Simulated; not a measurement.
# Band-structure calculation, with input and output: HfS2 (part 2 of 2)

The same run, continued: HfS2 (3 atoms in the cell); DFT, HSE06, plane waves, PAW, no spin polarisation; cutoff 420 eV, 6×6×4 k-mesh, fixed occupations. The structure was built on a prototype by a generator. The geometry comes from this level: r2scan-rvv10 (a point of a series of strains). It belongs to a series of runs on one base structure; here: hydrostatic strain -0.7%.

Geometry of the input (Å; fractional positions):
```
3.6067  0.0000  0.0000
-1.8033  3.1235  0.0000
0.0000  0.0000  5.8401
Hf 0.0000  0.0000  0.0000
S  0.3333  0.6667  0.2477
S  0.6667  0.3333  0.7523
```

Output, continued
```
--- Per-component energies (eV) ---
  E_band       = -289.731174
  E_kinetic    = 630.757225
  E_local      = -8115.615508  (includes V_loc(G=0)·N_el)
  E_nonlocal   = -1201.980316
  E_hartree    = 3744.586121
  E_xc         = -392.371105
  E_vxc        = -350.092497  (∫ρ·V_xc dr)
  E_exx        = -137.859396  (= α·E_x^exact, valence–valence)
  E_paw        = -8078.854066  (= ΣΔE_a)
  E_vpaw       = 1533.746851  (= ΣTr[D̂ρ^β])
  E_aug_tail   = 0.000002  (compensation charges beyond the density's cutoff)
  E_ewald      = -3981.467446
  E_core_change = 0.965325  (= ΣΔE_core)
  E_smearing   = -0.000000  (= −TS)
  E_closure    = 0.000000  (closes the sum)
  Σ components = -17531.839165   (vs F -17531.839165, Δ=0.00e0)
--- Forces (eV/Å), atoms counted from 1 ---
  atom   1  Hf     0.00000000    -0.00000000     0.00000000
  atom   2  S      0.00000000    -0.00000000    -0.05637270
  atom   3  S     -0.00000000     0.00000000     0.05637270
  max |Σ_I F_I| component: 1.85e-17 eV/Å
--- Stress (GPa, compression-positive) ---
        2.501956       0.000000      -0.000000
        0.000000       2.501956       0.000000
       -0.000000       0.000000       1.856360
  P = ⅓ Tr σ = 2.2868 GPa (22.868 kbar)
--- Band table (eV; the first three rows and the last of 24) ---
  k-point 0: bands = ["-56.4370", "-23.7485", "-23.6044", "-23.6044", "-6.4242", "-6.3850", "-6.3682", "-6.3682", "-6.3598", "-6.3598", "-6.3481", "-5.8038", "-3.7820", "3.4111", "5.6908", "5.6908", "8.7276", "8.7276", "8.8409", "11.7065", "11.7065", "12.3762", "15.2387"]
  k-point 1: bands = ["-56.4370", "-23.7486", "-23.6044", "-23.6044", "-6.4269", "-6.3851", "-6.3682", "-6.3682", "-6.3598", "-6.3598", "-6.3481", "-5.6786", "-4.0072", "3.9508", "5.7156", "5.7156", "7.8628", "8.6477", "8.6477", "11.6801", "11.6801", "12.6012", "15.4839"]
  k-point 2: bands = ["-56.4370", "-23.7486", "-23.6044", "-23.6044", "-6.4290", "-6.3851", "-6.3682", "-6.3682", "-6.3598", "-6.3598", "-6.3481", "-5.5180", "-4.2617", "4.7742", "5.7413", "5.7413", "6.7252", "8.5691", "8.5691", "11.6533", "11.6533", "12.7019", "15.7591"]
  k-point 23: bands = ["-56.4270", "-23.7838", "-23.7838", "-23.6920", "-6.3809", "-6.3809", "-6.3745", "-6.3723", "-6.3673", "-6.3673", "-6.3547", "-3.9724", "-3.9724", "4.6040", "4.6040", "4.6591", "6.2493", "6.7502", "6.7502", "12.6370", "13.1690", "13.1690", "16.2115"]
```

File bands.tsv
```
# k_distance	band_0	band_1	band_2	band_3	band_4	band_5	band_6	band_7	band_8	band_9	band_10	band_11	band_12	band_13	band_14	band_15	band_16	band_17	band_18	band_19	band_20	band_21	band_22
# fermi_ev = 8.840944
# lock_threshold_ev = 1e-6
# [0, 0, 0] at k_distance = 0.000000
# [0.5, 0, 0] at k_distance = 1.005795
# [0.3333333333, 0.3333333333, 0] at k_distance = 1.586492
# [0, 0, 0.5] at k_distance = 2.866414
# [0.5, 0, 0.5] at k_distance = 3.872210
# [0.3333333333, 0.3333333333, 0.5] at k_distance = 4.452906
# [0, 0.0833333333, 0] at k_distance = 5.605769
# [0, 0.25, 0.25] at k_distance = 6.035589
# levels_relative_to = fermi_ev
# free_energy_ev = -17531.839165
# largest_residual_norms_ev = 8.555e-5 2.574e-4 3.686e-4 3.721e-4 1.221e-3 2.678e-3 2.157e-3 2.895e-3 2.103e-3 1.927e-3 1.409e-3 2.814e-4 3.766e-4 4.045e-4 4.480e-4 4.890e-4 7.786e-4 1.062e-3 1.161e-3 1.601e-3 1.144e-3 1.202e-3 1.379e-3
0.000000	-65.277915	-32.589476	-32.445361	-32.445361	-15.265125	-15.225988	-15.209160	-15.209160	-15.200754	-15.200754	-15.189040	-14.644715	-12.622935	-5.429809	-3.150143	-3.150143	-0.113381	-0.113381	0.000000	2.865602	2.865602	3.535280	6.397771
1.005795	-65.269019	-32.704500	-32.538594	-32.504295	-15.248231	-15.216173	-15.212645	-15.212085	-15.201660	-15.196218	-15.195254	-13.185615	-12.665723	-5.488756	-3.315253	-2.849391	-2.822764	-2.302130	-1.559629	1.924694	5.223469	5.265072	7.373124
1.586492	-65.267915	-32.624812	-32.624812	-32.532966	-15.221989	-15.221989	-15.215419	-15.213235	-15.208334	-15.208334	-15.195676	-12.809918	-12.809918	-4.553615	-4.016189	-4.016189	-2.492446	-2.492446	-1.958478	3.540217	4.747946	4.747946	6.720782
2.866414	-65.277908	-32.589583	-32.445360	-32.445360	-15.269967	-15.226002	-15.209185	-15.209185	-15.200733	-15.200733	-15.189044	-14.358977	-13.102664	-4.066786	-3.099602	-3.099602	-2.115755	-0.271802	-0.271802	2.812405	2.812405	3.860915	6.918125
3.872210	-65.269022	-32.704325	-32.538565	-32.504409	-15.247148	-15.216198	-15.212391	-15.212082	-15.201598	-15.196216	-15.195263	-13.288773	-12.525506	-5.627195	-4.040800	-3.015723	-2.703418	-1.254641	-1.051460	1.774295	5.193074	5.328768	6.528308
4.452906	-65.267937	-32.624717	-32.624717	-32.532981	-15.221886	-15.221886	-15.215437	-15.213218	-15.208263	-15.208263	-15.195678	-12.813311	-12.813311	-4.236991	-4.236991	-4.181832	-2.591686	-2.090760	-2.090760	3.796055	4.328010	4.328010	7.370534
5.605769	-65.277321	-32.586097	-32.463150	-32.449362	-15.261675	-15.225361	-15.214615	-15.208331	-15.201639	-15.200944	-15.190487	-14.546074	-12.641656	-5.314622	-3.264603	-3.103708	-0.674328	-0.327701	0.010493	2.880372	3.126432	3.655922	6.011703
6.035589	-65.273478	-32.577503	-32.563275	-32.475073	-15.243074	-15.225743	-15.220899	-15.206535	-15.203615	-15.202783	-15.198313	-13.812364	-12.850333	-4.648783	-3.615564	-2.932834	-2.926820	-1.052571	-0.459474	2.334153	4.252976	4.871385	6.031218
```

File rho_z.tsv
```
# z_ang	rho[e/angstrom^3]
# format = dft-planar-average/11
# lattice	3.606696563	-0.000000000	0.000000000
# lattice	-1.803348282	3.123490848	0.000000000
# lattice	0.000000000	0.000000000	5.840144219
# sites	3
# site	72	0.000000000	0.000000000	0.000000000
# site	16	0.000000000	2.082327232	1.446832324
# site	16	1.803348282	1.041163616	4.393311895
0.000000	2.432855e0
0.146004	2.241107e0
0.292007	1.762984e0
0.438011	1.215936e0
0.584014	7.880121e-1
0.730018	5.449054e-1
0.876022	4.463028e-1
1.022025	4.171466e-1
1.168029	4.028891e-1
1.314032	3.848942e-1
1.460036	3.665541e-1
1.606040	3.512296e-1
1.752043	3.316659e-1
1.898047	2.968877e-1
2.044050	2.448384e-1
2.190054	1.852489e-1
2.336058	1.311316e-1
2.482061	9.013360e-2
2.628065	6.319809e-2
2.774069	4.828462e-2
2.920072	4.354028e-2
3.066076	4.828462e-2
3.212079	6.319809e-2
3.358083	9.013360e-2
3.504087	1.311316e-1
3.650090	1.852489e-1
3.796094	2.448384e-1
3.942097	2.968877e-1
4.088101	3.316659e-1
4.234105	3.512296e-1
4.380108	3.665541e-1
4.526112	3.848942e-1
4.672115	4.028891e-1
4.818119	4.171466e-1
4.964123	4.463028e-1
5.110126	5.449054e-1
5.256130	7.880121e-1
5.402133	1.215936e0
5.548137	1.762984e0
5.694141	2.241107e0
```

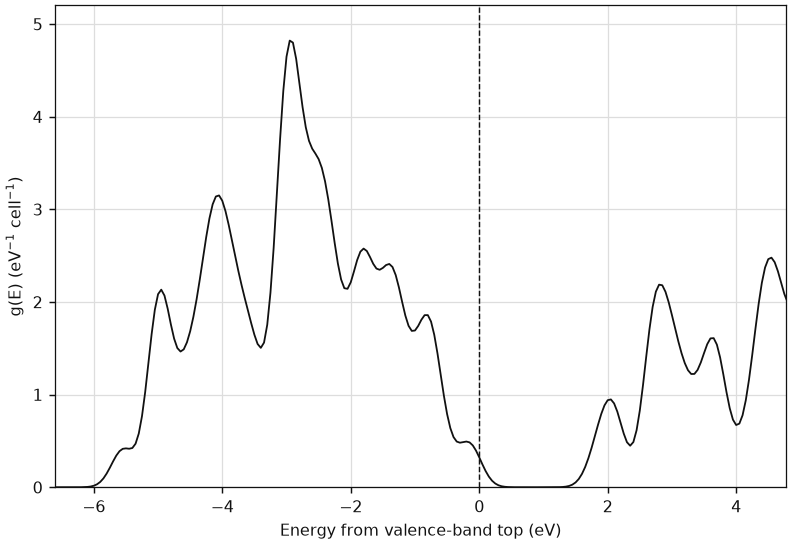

Figure 1. Density of states (the curve is built from the levels of the k mesh with Gaussians 0.4 eV wide, which also blur the band edges), with energies from the valence-band top. There is a gap of 1.77 eV on the k-point mesh. Small ripples come from the finite k-point mesh.

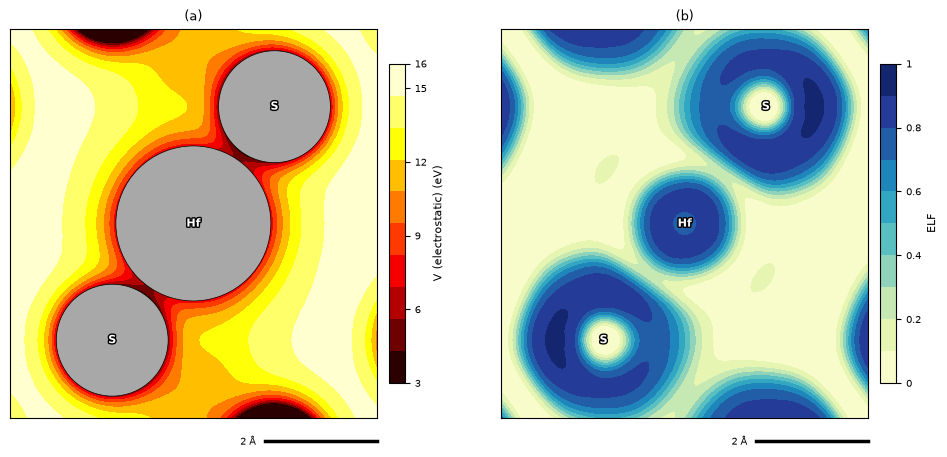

Figure 2. (a) electrostatic potential (local pseudopotential plus Hartree) felt by an electron; (b) electron localisation function on the (110) plane of the conventional cell. Grey discs, where drawn, cover atomic cores. Atoms in the plane: Hf and S. Hf–S (2.54 Å): the ELF is about 0.40 at the midpoint. The strong features right at Hf lie inside the PAW spheres (semicore, d or f shells) and say nothing about bonding. Outside the cores the potential energy rises away from the atoms and is highest about 2.2 Å from the nearest atoms; outside the discs it spans about 11 eV, and its zero is arbitrary. In a PAW calculation such maps are meaningful between the atoms, not at the nuclei.

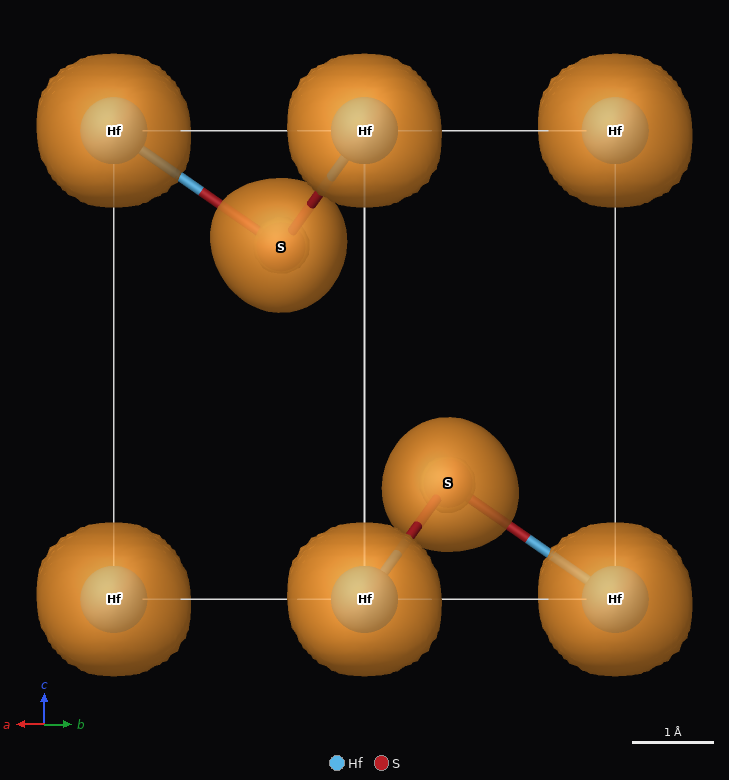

Figure 3. Isosurface of the valence charge density (pseudo) at 0.8 e/Å³ (orange), seen along [110]. Sticks mark near contacts. The outline is the cell set on symmetry axes. At this value the density breaks into separate islands; it holds about 70 % of the electrons treated as valence (semicore included). It is pinched off along the Hf–S (2.54 Å) contacts. On the grid the lowest density along these lines, outside the cores, is 0.47 e/Å³ (Hf–S, 2.54 Å).

Cost: the HSE06 single point behind this (3 atoms in its input) took 65 s of wall time on 4 threads (processor not recorded). The command was `dft run input.yaml --threads 4 --pin off --max-ram 3686MiB --backend cpu --events-out ev --progress --plain --runs-dir out`. The program was a development build.
